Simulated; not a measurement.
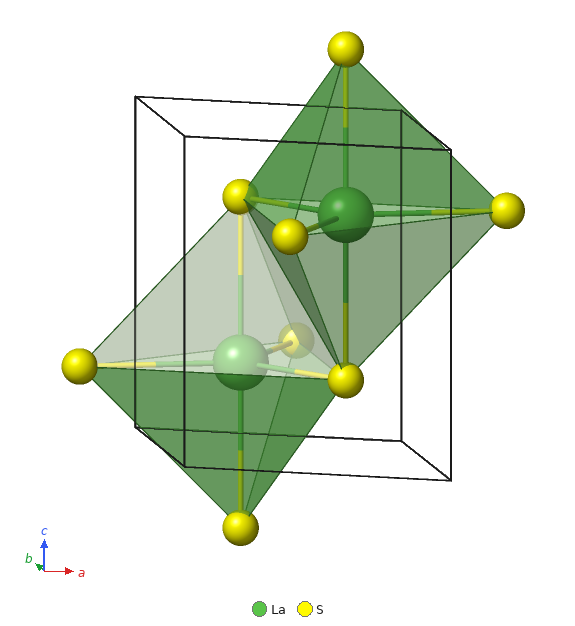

Drawn in the polyhedral manner and seen slightly off an axis. Thin lines show the conventional unit cell, with boundary atoms drawn in all their periodic places. A few atoms beyond the faces are included.

LaS, space group P6_3/mmc (No. 194), a = 4.946 Å, b = 4.946 Å, c = 5.839 Å, α = 90.00°, β = 90.00°, γ = 120.00°. The initial geometry was a structure type filled with these elements by a generator (whether the compound takes this form wasn't checked). Earlier steps of the study, as a rule a relaxation of our own, may have changed the cell and positions, so they can lie some per cent off the listed ones. It was run through an electronic-structure code as a DFT input.

This one geometry was computed with an electronic-structure code (DFT, plane waves, PAW) at five levels of theory: r2SCAN, PBEsol, PBE, LDA and PBE with spin-orbit coupling.

> Which level gives the highest pressure at this volume, and what does that say about its equilibrium volume?

Highest: r2SCAN (0.1 GPa), PBE (0.0 GPa) and PBE with spin-orbit coupling (0.0 GPa), which points to the largest equilibrium volume. Lowest, with the smallest volume: LDA (-3.7 GPa). Levels within 0.5 GPa of each other can't be told apart.

> How does the band gap change with the level of theory?

All levels give a metal.

> Collect the results in a table.

| level | cutoff (eV) | k-mesh of the run's cell | gap (eV) | pressure (GPa) |
| --- | --- | --- | --- | --- |
| r2SCAN | 500 | 10×10×6 | metal | 0.1 |
| PBEsol | 420 | 10×10×6 | metal | -2.4 |
| PBE | 420 | 10×10×6 | metal | 0.0 |
| LDA | 420 | 10×10×6 | metal | -3.7 |
| PBE with spin-orbit coupling | 420 | 10×10×6 | metal | 0.0 |

Gaps are taken on the k-mesh or band path of each run.

Wall time of the runs with 4 atoms in the input: LDA single point, 6.9 s; PBEsol single point, 7.5 s; r2SCAN single point, 17 s; PBE single point, 41 s; PBE single point with spin-orbit coupling, 57 s. They ran on 2 threads of Arm Neoverse V1. Launch command: `dft run input.yaml --threads 2 --pin off --max-ram 2662MiB --backend cpu --events-out ev --progress --plain --runs-dir out`. The times give a sense of scale, and aren't a controlled comparison. The hosts were shared, and the program was a development build.
